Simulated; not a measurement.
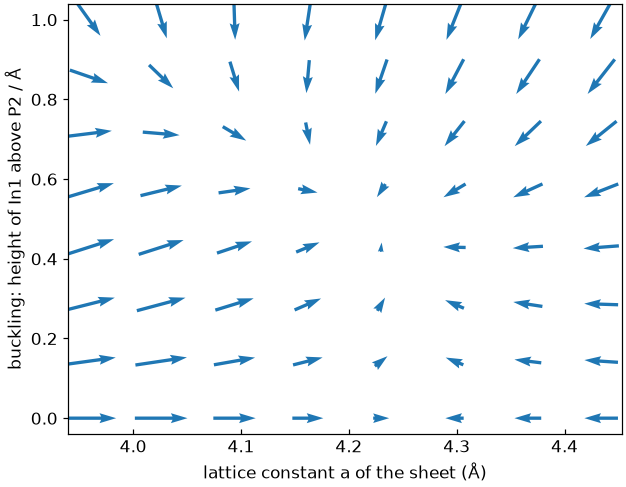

A two-dimensional sheet of InP of the honeycomb type (2 atoms in the cell). The lattice constant and the buckling of a sheet are varied, nothing relaxed. First axis: lattice constant a of the sheet (both vectors scaled alike). Second axis: buckling: height of In1 above P2. The scan uses an 8 × 8 grid. Points are written as (first, second). Level of theory: DFT PBE, scalar-relativistic, plane waves, PAW. Settings: cutoff 420 eV, k-mesh 9×9×1, gaussian smearing 0.02 eV, no spin polarisation.

The picture shows arrows along the force (downhill), their lengths compressed.

Q: The arrows alone are given. Where is the energy lowest?

A: The arrows converge at about (4.222 Å, 0.491 Å) (read from the interpolated surface).

The energy map of the same scan:

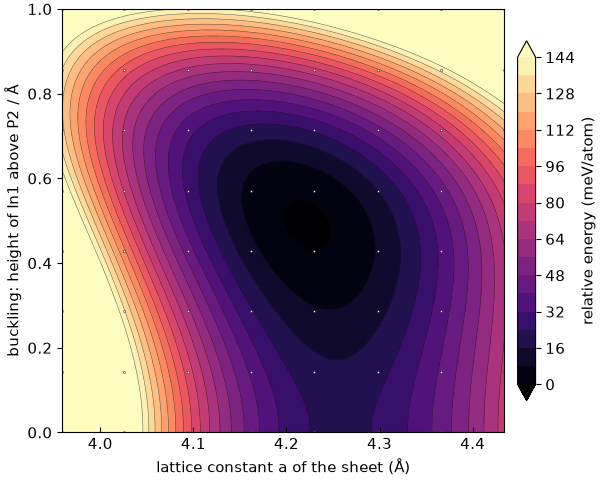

Energies are in meV/atom, from the lowest grid point; between grid points the surface is interpolated.

PAW datasets: the set soft_1.

The run behind this (2 atoms in its input) needed 11 min of wall time on one thread of Arm Neoverse V1. Command: `dft run input.yaml --threads 1 --pin off --max-ram 3072MiB --backend cpu --events-out ev --progress --plain --runs-dir out`. The host was shared with other jobs. The program was a development build.
